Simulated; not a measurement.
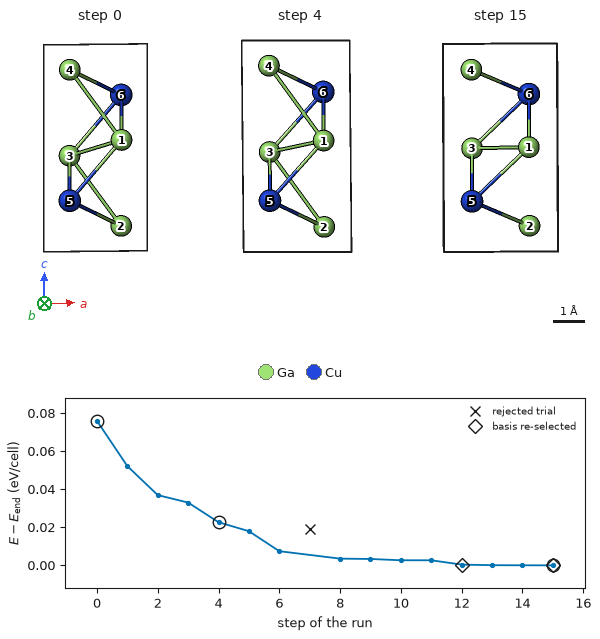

Frames of a relaxation of a crystal of Ga2Cu (a generated structure, set up in P-1), marked on the history of the run. The picture is a ball-and-stick view of the cell of the calculation, seen along the b axis.

These are results of DFT PBE, scalar-relativistic, plane waves, PAW, not measurements. Settings: plane-wave cutoff 420 eV; k-point mesh 12 × 10 × 6; occupations gaussian; smearing width 0.1 eV; no spin polarisation; cell and atoms relaxed; force threshold 0.01 eV/Å; at most 80 steps.

Describe the path.

Over 12 accepted moves (15 points after the start) the energy falls by 76.0 meV per cell of the calculation. The largest force component goes from 0.099 to 0.0011 eV/Å. Pressure: 0.11 GPa at the start and 0.01 GPa at the end. The line search rejected the trial step at point 7 of the run, counted from 0. The SCF was repeated twice at an unchanged geometry on a basis and grid sized afresh for the cell, which shifted the energy by 2.3 meV per cell of the calculation at most. The largest moves relative to the cell, 0.24 Å, are those of Ga1 and Ga3. Ga1 goes along −c. By element the largest moves are Ga 0.24 Å, Cu 0.02 Å. The volume changes by −0.2 %, with a 3.407 → 3.744 Å (+9.9 %), b 4.176 → 3.771 Å (−9.7 %), c 6.783 → 6.820 Å (+0.5 %), α 89.6° → 90.0°, β 89.4° → 90.0°, γ 88.4° → 88.1°. Among the contacts that change: Ga1–Ga4 2.857 → 3.161 Å, Ga1–Ga4 (another image) 2.895 → 3.162 Å, Ga1–Ga3 2.706 → 2.613 Å, Ga1–Ga3 (another image) 2.784 → 2.701 Å. Bond angles that change, for instance: Cu5–Ga2–Cu5 73.8° → 84.8°, Cu5–Ga2–Cu5 96.1° → 85.6°, Cu5–Ga2–Cu5 74.6° → 84.8°. The space group (tolerance 0.01 Å) goes from P-1 (No. 2) to P2/c (No. 13). Energy changes below include the shifts from bases selected anew. From step 0 to 4: Ga atoms move most (0.07 Å), energy −53.3 meV per cell of the calculation. From step 4 to 15: Ga atoms move most (0.17 Å), volume −0.1 %, energy −22.7 meV per cell of the calculation.

| step | E − E(0), meV/atom | largest force component, eV/Å | pressure, GPa | volume, Å³/atom | note |
| --- | --- | --- | --- | --- | --- |
| 0 | 0.00 | 0.0987 | 0.11 | 16.073 |  |
| 1 | -3.96 | 0.0270 | -0.18 | 16.117 |  |
| 2 | -6.50 | 0.0223 | 0.17 | 16.001 |  |
| 3 | -7.16 | 0.0264 | 0.13 | 16.010 |  |
| 4 | -8.88 | 0.0326 | -0.07 | 16.063 |  |
| 5 | -9.67 | 0.0611 | -0.04 | 16.046 |  |
| 6 | -11.42 | 0.0384 | 0.07 | 16.012 |  |
| 7 | -9.45 | 0.0610 | 0.10 | 15.979 | rejected |
| 8 | -12.07 | 0.0175 | -0.18 | 16.057 |  |
| 9 | -12.10 | 0.0149 | -0.18 | 16.059 |  |
| 10 | -12.21 | 0.0009 | 0.06 | 16.006 |  |
| 11 | -12.22 | 0.0018 | 0.00 | 16.021 |  |
| 12 | -12.59 | 0.0015 | 0.07 | 16.021 | same geometry, new basis |
| 13 | -12.65 | 0.0142 | 0.07 | 16.027 |  |
| 14 | -12.65 | 0.0011 | 0.01 | 16.039 |  |
| 15 | -12.66 | 0.0011 | 0.01 | 16.039 | same geometry, new basis |

Time and hardware: the PBE cell relaxation behind this (6 atoms in its input) took 9.9 min of wall time on one thread of AMD EPYC 9R45 (Zen 5), with a peak memory of 1.4 GiB. The command was `dft run input.yaml --threads 1 --pin off --max-ram 2560MiB --backend cpu --events-out ev --progress --plain --runs-dir out`. The host was shared, so the time is rough. The program was a development build.
